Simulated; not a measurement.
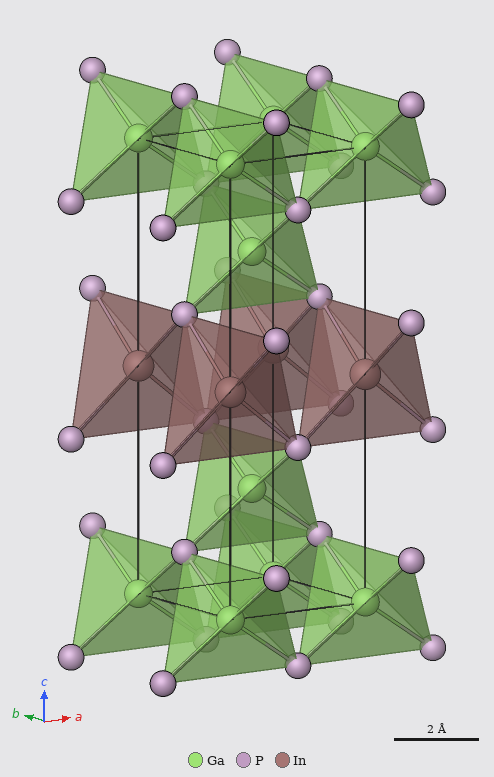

The image is a polyhedral drawing of a crystal, viewed from a general direction. Atoms at the boundary of the conventional unit cell (the box) are drawn once for each face, edge or corner they touch. A few atoms beyond the faces are included.

InGa3P4, space group P-4m2 (No. 115), a = 3.93 Å, b = 3.93 Å, c = 11.18 Å, α = 90.00°, β = 90.00°, γ = 90.00°.

Calculation details: unnamed code, difference of finished runs, DFT, r2SCAN, plane waves, PAW; E_cut = 500 eV.

How large a gap does the method give, if there is one?

Answer. A semiconductor at this level, with a gap of 1.73 eV.

The initial geometry was a structure type filled with these elements by a generator (whether the compound takes this form wasn't checked). Earlier steps of the study, as a rule a relaxation of our own, may have changed the cell and positions, so they can lie some per cent off the listed ones. It went into a calculation with the program.
